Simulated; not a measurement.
System: ScH₃, space group Fm-3m (No. 225) (cell built by us, not taken from a database).

Structure:
```xyz
4
Lattice="0.0000 2.3798 2.3798 2.3798 0.0000 2.3798 2.3798 2.3798 0.0000" Properties=species:S:1:pos:R:3 pbc="T T T"
Sc    0.0000    0.0000    0.0000
H     2.3798    2.3798    2.3798
H     1.1899    1.1899    1.1899
H     3.5697    3.5697    3.5697
```

Input of one of the runs behind the figure:
```
crystal:
  lattice:
    - [0.0, 2.3955383647, 2.3955383647]
    - [2.3955383647, 0.0, 2.3955383647]
    - [2.3955383647, 2.3955383647, 0.0]
  atoms:
    - { symbol: Sc, position: [0.0, 0.0, 0.0] }
    - { symbol: H, position: [0.5, 0.5, 0.5] }
    - { symbol: H, position: [0.25, 0.25, 0.25] }
    - { symbol: H, position: [0.75, 0.75, 0.75] }
basis:
  ecutwfc: 420
  ecutrho_ratio: 4
kpoints:
  mp_grid: { grid: [12, 12, 12] }
hamiltonian:
  xc: pbe
scf:
  occupations: { method: gaussian, width: 0.05 }
output:
  forces: true
  stress: true
  eigenvalues: true
```

Run as:
```bash
dft run input.yaml --threads 2 --pin off --max-ram 2662MiB --backend cpu --events-out ev --progress --plain --runs-dir out
```

Calculation: plane-wave density functional theory, PAW datasets, Gaussian smearing 0.05 eV: equation of state, the given cell scaled in volume with shape and atoms relaxed at each volume (as far as symmetry leaves them free); third-order Birch-Murnaghan fit. Level: PBE, no spin polarisation.

PAW set soft_2; wave cutoff 420 eV; k mesh 12×12×12; symmetry use detected.

V(given) is 6.74 Å³/atom.

What does the calculation give for the energy above the given cell against V/V(given)? The V/V(given) takes the values 0.945, 0.960, 0.980, 1.000, 1.020, 1.040, 1.070, 1.100.

A third-order Birch–Murnaghan fit gives V0 = 6.74 Å³/atom, B0 = 111 GPa and B′ = 3.7. The energy above the given cell is 7.60 meV/atom at V/V(given) 0.945 and 20.17 meV/atom at 1.100; the lowest computed point is at V/V(given) 1.000 (0.00 meV/atom). The solid is metallic at every point.

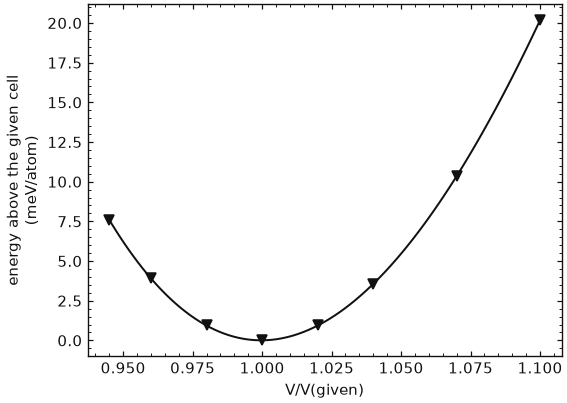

Timing: 8 of the runs behind this (PBE single point; inputs of 4 atoms) took 0.61 to 9.4 s of wall time each (median 0.62 s), on 2 threads of Arm Neoverse V2. The hosts were shared, and the program was a development build.
